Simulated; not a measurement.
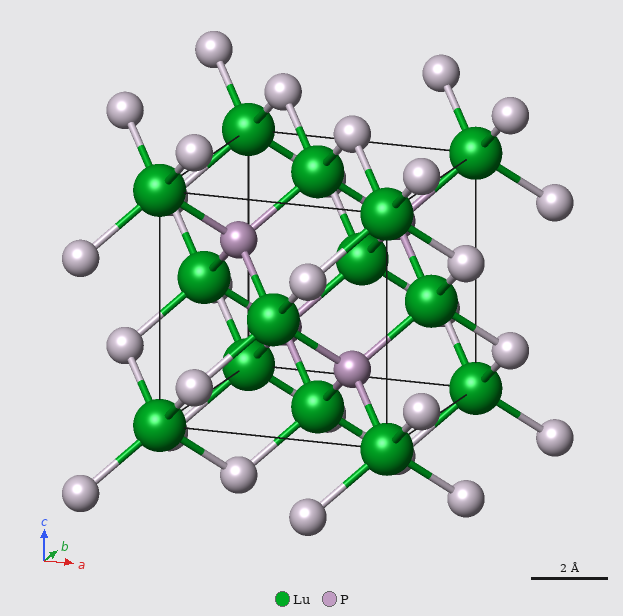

The figure gives a ball-and-stick picture of the atoms, viewed slightly off an axis. The edges of the conventional unit cell are marked. Neighbours across the faces are drawn wherever a bond reaches them, in fainter colours.

LuP, zinc blende (sphalerite type), space group F-43m (No. 216), a = 6.501 Å, b = 6.501 Å, c = 6.501 Å, α = 90.00°, β = 90.00°, γ = 90.00°. The cell started as a structure type filled with these elements by a generator (whether the compound takes this form wasn't checked). The cell was then strained or its atoms displaced on purpose. It was run through an electronic-structure code as a DFT input.

This one geometry was computed with an electronic-structure code (DFT, plane waves, PAW) at three levels of theory: PBE, HSE06 and r2SCAN. It was relaxed with r2SCAN and then strained.

> How does the band gap change with the level of theory?

PBE: a gap of 1.87 eV, direct; r2SCAN: a gap of 2.16 eV, direct; HSE06: a gap of 2.62 eV, direct.

> Collect the results in a table.

| level | cutoff (eV) | k-mesh of the run's cell | gap (eV) | pressure (GPa) |
| --- | --- | --- | --- | --- |
| PBE | 420 | 8×8×8 | 1.87 | -7.0 |
| HSE06 | 420 | 6×6×6 | 2.62 | -7.2 |
| r2SCAN | 500 | 8×8×8 | 2.16 | -7.9 |

Gaps are taken on the k-mesh or band path of each run.

Wall-clock times with 2 atoms in the input: PBE single point, 3.4 s; r2SCAN single point, 6.6 s; HSE06 single point, 96 s. They ran on 4 threads of Arm Neoverse N1. Launch command: `dft run input.yaml --threads 4 --pin off --max-ram 3686MiB --backend cpu --events-out ev --progress --plain --runs-dir out`. This isn't a like-for-like benchmark. The hosts were shared, and the program was a development build.
